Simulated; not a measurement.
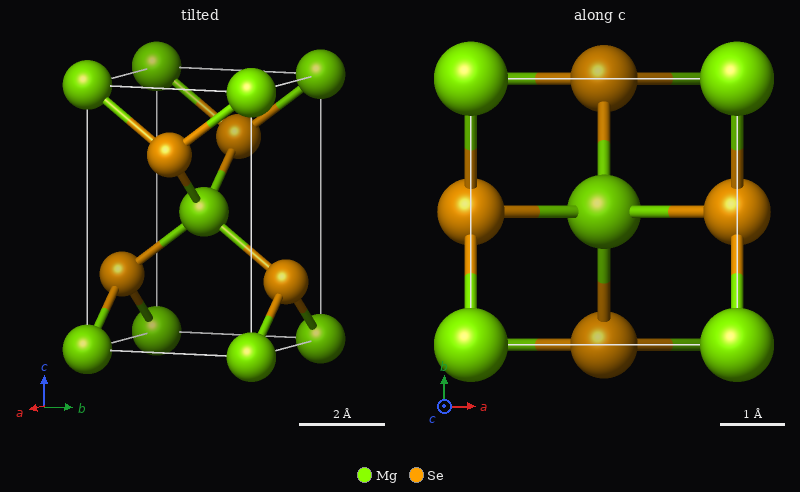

A ball-and-stick rendering, viewed slightly off an axis and along the c axis. Lines trace the edges of the conventional unit cell.

MgSe, space group I-4m2 (No. 119), a = 4.205 Å, b = 4.205 Å, c = 6.290 Å, α = 90.00°, β = 90.00°, γ = 90.00°. Starting structure: a structure type filled with these elements by a generator (whether the compound takes this form wasn't checked). The cell was then strained or its atoms displaced on purpose. It went into a calculation with the program.

This one geometry was computed with an electronic-structure code (DFT, plane waves, PAW) at three levels of theory: HSE06, r2SCAN and PBE. It was relaxed with r2SCAN and then strained.

Q: How does the band gap change with the level of theory?

A: PBE: a gap of 2.34 eV, direct; r2SCAN: a gap of 3.00 eV, direct; HSE06: a gap of 3.28 eV, direct.

Q: Collect the results in a table.

A:
| level | cutoff (eV) | k-mesh of the run's cell | gap (eV) | pressure (GPa) |
| --- | --- | --- | --- | --- |
| HSE06 | 420 | 6×6×6 | 3.28 | -2.4 |
| r2SCAN | 500 | 8×8×8 | 3.00 | -2.5 |
| PBE | 420 | 8×8×8 | 2.34 | -1.4 |

Gaps are taken on the k-mesh or band path of each run.

Wall times with 2 atoms in the input: PBE single point, 1.4 s; r2SCAN single point, 3.3 s; HSE06 single point, 27 s. They ran on 4 threads (processor not recorded). The times give a sense of scale, and aren't a controlled comparison. The program was a development build.
